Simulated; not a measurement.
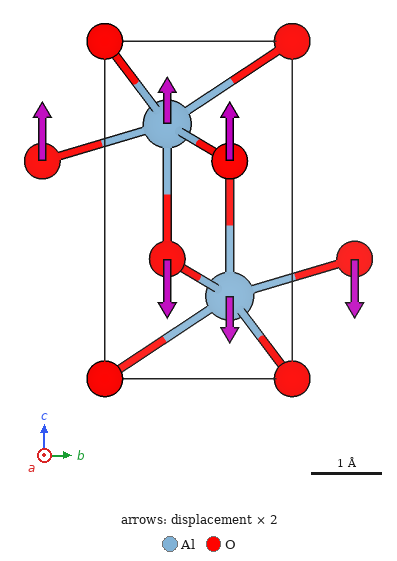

A relaxation of solid Al₂O₃ (built on the A-type La2O3 type). The starting structure is drawn; purple arrows show the displacements (the part carried along by the change of the cell is left out), magnified 2 times.

Style: ball-and-stick. Shown: the cell of the calculation, along the a axis.

Method: DFT, PBEsol, plane waves, PAW. (plane-wave cutoff 420 eV; k-point mesh 9 × 9 × 4; occupations fermi dirac; smearing width 0.03 eV; no spin polarisation; cell and atoms relaxed; force threshold 0.01 eV/Å; at most 120 steps)

### Describe the change and its energy.

Over 24 accepted moves (31 points after the start) the energy falls by 340 meV per atom. The largest force component goes from 2.1 to 0.0011 eV/Å. The pressure goes from 14.49 to 0.01 GPa. The line search rejected the trial step at point 19 of the run, counted from 0. At 6 points the geometry stayed and the basis and grid were re-selected for the new cell (energy shift of 53.1 meV per atom at most each time). The largest moves relative to the cell, 0.43 Å, are those of O atoms. Largest moves by element: O 0.43 Å, Al 0.34 Å. Cell: a = b 3.102 → 2.870 Å (−7.5 %), c 4.839 → 6.963 Å (+43.9 %). Volume +23.2 %. Among the contacts that change: Al–O 1.936 → 3.562 Å, Al–O 1.868 → 1.790 Å. Near contacts open: Al–O (1.94 → 3.56 Å). Bond angles that change, for instance: Al–O–Al 87.5° → 96.0°, O–Al–O 92.5° → 84.0°, Al–O–Al 92.5° → 84.0°. The space group stays P-3m1 (No. 164).

Timing: the PBEsol relaxation behind this (5 atoms in its input) took 28 s of wall time on 2 threads of Intel Xeon 6975P-C (Granite Rapids), with a peak memory of 0.4 GiB. The command was `dft run input.yaml --threads 2 --pin off --max-ram 2211MiB --backend cpu --events-out ev --progress --plain --runs-dir out`. The host was shared with other jobs. The program was a development build.
